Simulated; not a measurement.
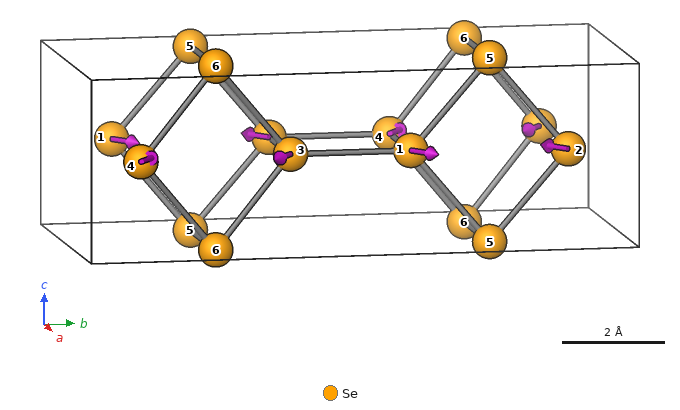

A relaxation of solid Se (a generated structure, set up in Cmmm) (coarse preliminary run). The starting structure is drawn; purple arrows show the displacements (the part carried along by the change of the cell is left out), 3 times their true length.

Style: ball-and-stick. Shown: the conventional cell (2 times the calculation's cell), slightly off an axis. Lengths and directions refer to the drawn axes.

Method: DFT PBE, scalar-relativistic, plane waves, PAW. Settings: plane-wave cutoff 420 eV; k-point mesh 4 × 4 × 6; occupations gaussian; smearing width 0.1 eV; no spin polarisation; cell and atoms relaxed; force threshold 0.04 eV/Å; at most 70 steps.

**What happened in the run?**

Over 12 accepted moves (16 points after the start) the energy falls by 1302 meV per atom. Largest force component: 4 eV/Å at the start, 0.015 eV/Å at the end. Pressure: 57.52 GPa at the start and 0.07 GPa at the end. The line search rejected the trial steps at points 7, 9 of the run, counted from 0. The SCF was repeated twice at an unchanged geometry on a basis and grid sized afresh for the cell, which shifted the energy by 19.4 meV per atom at most. The largest moves relative to the cell, 0.27 Å, are those of Se1, Se2, Se3 and Se4. Se4 goes roughly along [−3 1 0]. Cell: a 5.160 → 5.848 Å (+13.3 %), b 11.005 → 14.701 Å (+33.6 %), c 3.667 → 3.662 Å (−0.1 %). Volume +51.2 %. Among the contacts that change: Se1–Se2 3.259 → 4.579 Å, Se1–Se3 2.418 → 3.527 Å, Se1–Se4 2.186 → 2.919 Å, Se1–Se2 (another image) 3.110 → 3.823 Å. Near contacts open: Se1–Se3 (2.42 → 3.53 Å), Se2–Se4 (2.42 → 3.53 Å). Bond angles that change, for instance: Se3–Se6–Se4 80.6° → 92.5°, Se6–Se4–Se6 99.4° → 87.5°, Se1–Se4–Se6 94.7° → 90.1°. The space group (tolerance 0.01 Å) goes from Cmmm (No. 65) to Pmmm (No. 47).

Time and hardware: the PBE cell relaxation behind this (6 atoms in its input) took 7.9 min on one thread of Intel Xeon at 2.5 GHz (Skylake/Cascade Lake), with a peak memory of 0.54 GiB. Launch command: `dft run input.yaml --threads 1 --pin off --max-ram 2560MiB --backend cpu --events-out ev --progress --plain --runs-dir out`. The host was shared, so the time is rough. The program was a development build.
